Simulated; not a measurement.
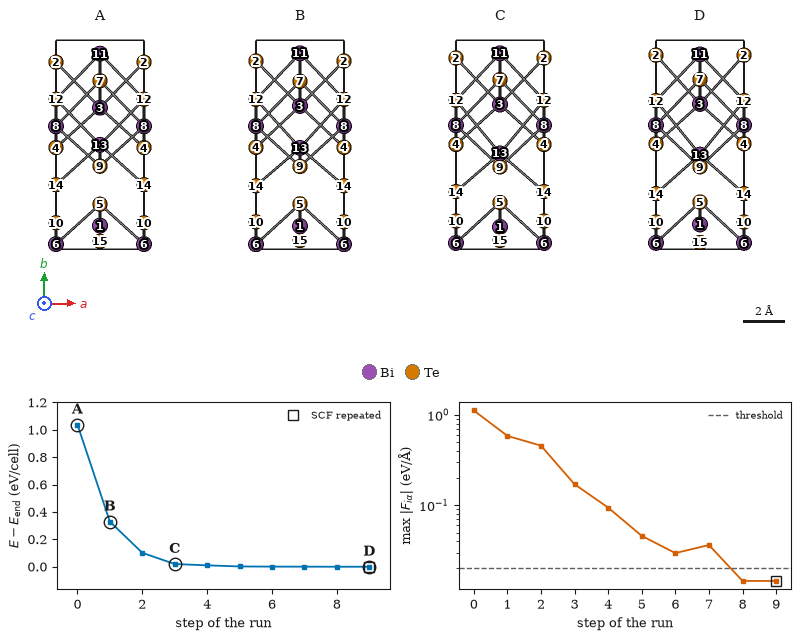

Frames of a relaxation of a slab of composition Bi$_{2}$Te$_{3}$ (cut from the R-3m phase), marked on the history of the run. Style: ball-and-stick. Shown: the cell of the calculation, outlined in the plane, without the vacuum (origin shifted), along the c axis.

The slab is the (0 1 2) face of Bi2Te3.

Level of theory: DFT PBE+D3(BJ), scalar-relativistic, plane waves, PAW.

The input:
```yaml
crystal:
  lattice:
    - [4.3877690381, 0.0, 0.0]
    - [0.0, 10.4143177318, 0.0]
    - [0.0, 0.0, 25.2498283745]
  atoms:
    - { symbol: Bi, position: [0.0, 0.1293063991, 0.2970317219] }
    - { symbol: Te, position: [0.5, 0.9112443772, 0.3261940908] }
    - { symbol: Bi, position: [0.0, 0.6931823553, 0.3553564597] }
    - { symbol: Te, position: [0.5, 0.5023738196, 0.387337804] }
    - { symbol: Te, position: [0.0, 0.2313593119, 0.4110230111] }
    - { symbol: Bi, position: [0.5, 0.0405507762, 0.4430043554] }
    - { symbol: Te, position: [0.0, 0.8224887544, 0.4721667243] }
    - { symbol: Bi, position: [0.5, 0.6044267325, 0.5013290932] }
    - { symbol: Te, position: [0.0, 0.4136181968, 0.5333104375] }
    - { symbol: Te, position: [0.5, 0.1426036891, 0.5569956446] }
    - { symbol: Bi, position: [0.0, 0.9517951534, 0.5889769889] }
    - { symbol: Te, position: [0.5, 0.7337331316, 0.6181393578] }
    - { symbol: Bi, position: [0.0, 0.5156711097, 0.6473017267] }
    - { symbol: Te, position: [0.5, 0.324862574, 0.679283071] }
    - { symbol: Te, position: [0.0, 0.0538480663, 0.7029682781] }
basis:
  ecutwfc: 420
kpoints:
  mp_grid: { grid: [8, 4, 1] }
hamiltonian:
  xc: pbe
  dispersion: d3bj
scf:
  occupations: { method: gaussian, width: 0.05 }
output:
  forces: true
  eigenvalues: true
  write_density: true
  write_potential: true
  elf: true
  volumetric_format: npy
relax:
  adjacent_minimum: "off"
  f_tol: 0.02
  max_steps: 60
efield:
  axis: 3
  dipole_correction: true
  ramp_width: 0.04
```

Launched with:
```bash
dft run input.yaml --threads 8 --pin off --max-ram 15360MiB --backend cpu --events-out ev --progress --plain --runs-dir out
```

**Describe the path.**

Bi13 moves most relative to the structure's centre: 0.49 Å within the plane. By element the largest moves are Bi 0.49 Å, Te 0.48 Å. The lattice vectors keep their values. Among the contacts that change: Te4–Bi8 3.068 → 3.439 Å, Te12–Bi13 3.242 → 3.556 Å, Bi3–Te7 3.242 → 2.936 Å, Bi8–Te12 3.242 → 2.952 Å. Bond angles that change, for instance: Bi1–Te2–Bi3 180.0° → 162.6°, Bi3–Te2–Bi6 94.8° → 82.3°, Te2–Bi1–Te2 85.2° → 95.6°. After 8 accepted moves (9 points after the start) the energy has fallen by 1.038 eV per cell of the calculation. Largest force component: 1.1 eV/Å at the start, 0.015 eV/Å at the end. 1 step only repeated the SCF at the same geometry. Cost: 9.9 min on 8 threads of Arm Neoverse V1, with other jobs on the host, peak memory 6.1 GiB. From step 0 to 1: Bi3 moves most (0.19 Å), energy −0.708 eV per cell of the calculation. From step 1 to 3: Te14 moves most (0.29 Å), energy −0.310 eV per cell of the calculation. From step 3 to 9: Te2 moves most (0.16 Å), energy −19.8 meV per cell of the calculation.

```tsv
step	E − E(0), meV/atom	largest force component, eV/Å	note
0	0.00	1.1213	
1	-47.22	0.5865	
2	-62.42	0.4572	
3	-67.88	0.1709	
4	-68.52	0.0943	
5	-69.07	0.0459	
6	-69.14	0.0296	
7	-69.17	0.0363	
8	-69.20	0.0146	
9	-69.20	0.0146	same geometry, SCF repeated
```
